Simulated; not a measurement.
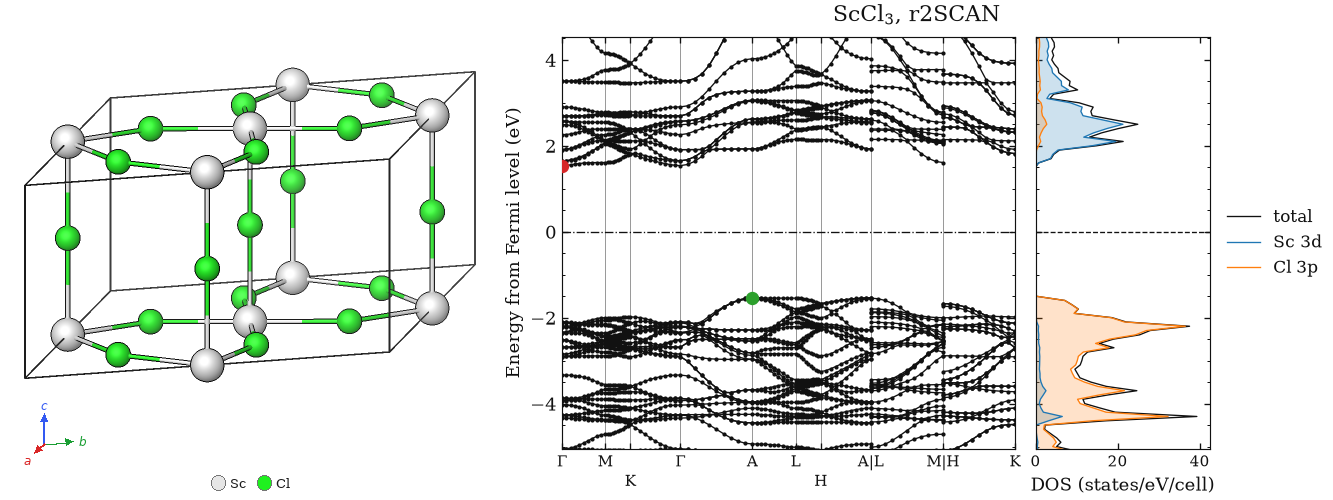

What does this figure show?

Band structure and density of states of ScCl₃, space group P6/mmm, 12 atoms in the cell, beside the structure. DFT r2SCAN, scalar-relativistic, plane waves, PAW, no spin polarisation, 3×3×6 k mesh. Energies are counted from the Fermi level. The partial curves are projected on Löwdin-orthogonalised atomic shells.

The material is gapped. The gap along this path is 3.08 eV and indirect, from the valence-band top at A to the conduction-band bottom at Γ; the smallest direct gap is 3.46 eV, at A. Two bands meet at the valence-band top at A: it is doubly degenerate (spin aside). The next level lies only 0.03 eV lower. The top valence band spans 0.6 eV and the lowest conduction band 0.6 eV. The direct gaps are 3.80 eV at K, 3.63 eV at Γ and 3.70 eV at L.

The structure is an invented one, so it need not be a known or stable phase.

Cost: the r2SCAN single point behind this (12 atoms in its input) took 81 s of wall time on 4 threads of Arm Neoverse V1, with a peak memory of 2.9 GiB. The host was shared, and the program was a development build.
